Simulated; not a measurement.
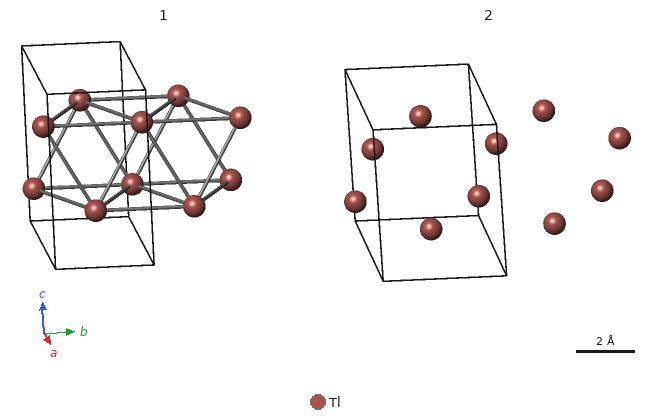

Two geometries of a crystal of Tl (built on the O_12 type) (coarse preliminary run), drawn at one scale. One is the start of a relaxation, the other its converged end. Style: ball-and-stick. Shown: the conventional cell (2 times the calculation's cell), repeated 1 × 2 × 1 with one cell outlined, from a free direction. Lengths and directions refer to the drawn axes.

The calculation used DFT PBE, scalar-relativistic, plane waves, PAW. (plane-wave cutoff 420 eV; k-point mesh 6 × 6 × 4; occupations gaussian; smearing width 0.1 eV; no spin polarisation; cell and atoms relaxed; force threshold 0.04 eV/Å; at most 70 steps)

> Which one is relaxed?

Structure 1 is the relaxed one. Case: O type (C2/m, No. 12). After 15 accepted moves (18 points after the start) the energy has fallen by 28653 meV per atom. Largest force component: 210 eV/Å at the start, 0.03 eV/Å at the end. Pressure: 227.05 GPa at the start and 0.11 GPa at the end. The line search rejected the trial step at point 12 of the run, counted from 0. At 2 points the geometry stayed and the basis and grid were re-selected for the new cell (energy shift of 6.6 meV per atom at most each time). The largest moves relative to the cell, 1.00 Å, are those of Tl atoms. Cell: a 6.818 → 6.184 Å (−9.3 %), b 4.327 → 3.454 Å (−20.2 %), c 5.340 → 6.088 Å (+14.0 %), β 117.7° → 107.9°. Volume −11.3 %. Among the contacts that change: Tl–Tl 1.452 → 3.444 Å, Tl–Tl 4.327 → 3.454 Å, Tl–Tl 4.199 → 3.556 Å, Tl–Tl 4.015 → 3.461 Å. The space group stays C2/m (No. 12). The run took of the order of 60 core-seconds on a shared host.
